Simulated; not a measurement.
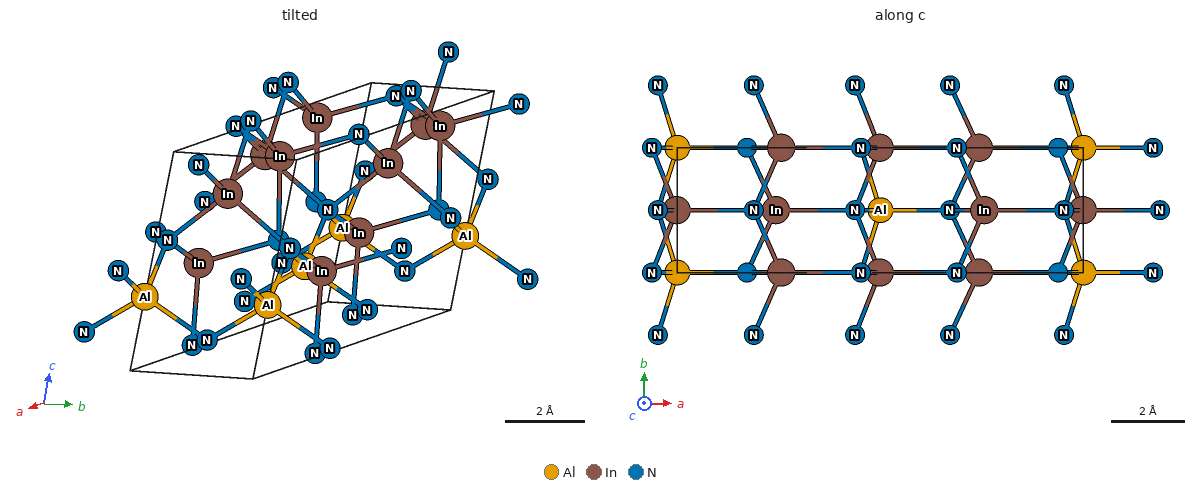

The crystal in a ball-and-stick representation, seen slightly off an axis and along the c axis. The outline marks the conventional unit cell. A few atoms beyond the faces are included.

AlIn3N4, space group Cm (No. 8), a = 12.60 Å, b = 3.42 Å, c = 5.95 Å, α = 90.00°, β = 117.86°, γ = 90.00°.

All computed values are from difference of finished runs, DFT, HSE06, plane waves, PAW. Settings: plane waves up to 420 eV.

**What does the calculation say: metal or gapped?**

A semiconductor at this level, with a gap of 1.43 eV.

It goes back to a structure type filled with these elements by a generator (whether the compound takes this form wasn't checked). Earlier steps of the study, as a rule a relaxation of our own, may have changed the cell and positions, so they can lie some per cent off the listed ones. The program was used for an electronic-structure calculation on it.
